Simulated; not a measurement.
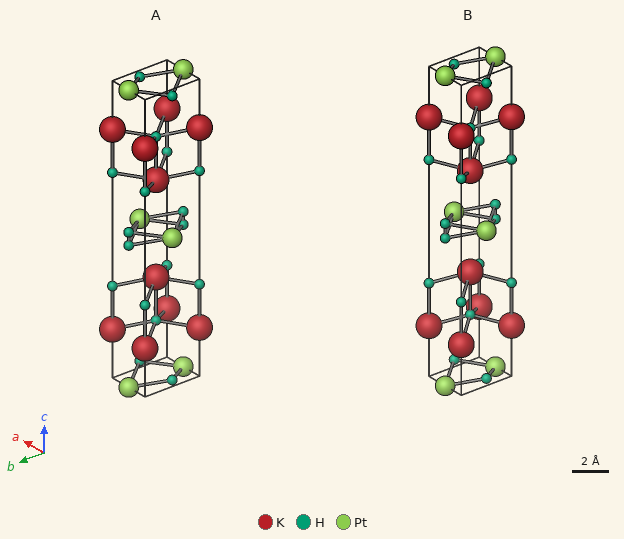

Two geometries of a crystal of K2H4Pt (built on the Mn2B4Mo-71 type type), drawn at one scale. One is the start of a relaxation, the other its converged end. A ball-and-stick model of the conventional cell (2 times the calculation's cell), seen from a free direction. Lengths and directions refer to the drawn axes.

Level of theory: DFT, r2SCAN+rVV10, plane waves, PAW. Set-up: plane-wave cutoff 500 eV; k-point mesh 10 × 10 × 10; occupations fermi dirac; smearing width 0.03 eV; no spin polarisation; cell and atoms relaxed; force threshold 0.01 eV/Å; at most 120 steps.

Q: Which of the two is the end point?

A: Structure A is the relaxed one. Over 6 accepted moves (8 points after the start) the energy falls by 13.2 meV per atom. Largest force component: 0.52 eV/Å at the start, 0.0019 eV/Å at the end. The pressure goes from 0.62 to 0.01 GPa. The line search rejected the trial step at point 2 of the run, counted from 0. The SCF was repeated once at an unchanged geometry on a basis and grid sized afresh for the cell, which shifted the energy by 0.3 meV per atom at most. The largest moves relative to the cell, 0.15 Å, are those of H atoms. Largest moves by element: H 0.15 Å, K 0.01 Å. Pt stays in place. The drawn cell changes as follows: a 2.860 → 2.880 Å (+0.7 %), b 3.595 → 3.905 Å (+8.6 %), c 19.591 → 18.782 Å (−4.1 %); the volume changes by +4.9 %. Near-neighbour distances that change, for instance: K–K 3.595 → 3.905 Å, H–Pt 2.343 → 2.461 Å, H–H 0.919 → 0.829 Å, H–K 2.401 → 2.479 Å. Bond angles that change, for instance: H–K–H 146.2° → 156.3°, K–H–K 146.2° → 156.3°, H–K–H 97.0° → 103.9°. The space group stays Immm (No. 71).

Time and hardware: the r2SCAN+rVV10 relaxation behind this (7 atoms in its input) took 2.2 min of wall time on 4 threads of Arm Neoverse V2, with a peak memory of 1.1 GiB. Launch command: `dft run input.yaml --threads 4 --pin off --max-ram 4608MiB --backend cpu --events-out ev --progress --plain --runs-dir out`. The host was shared, so the time is rough. The program was a development build.
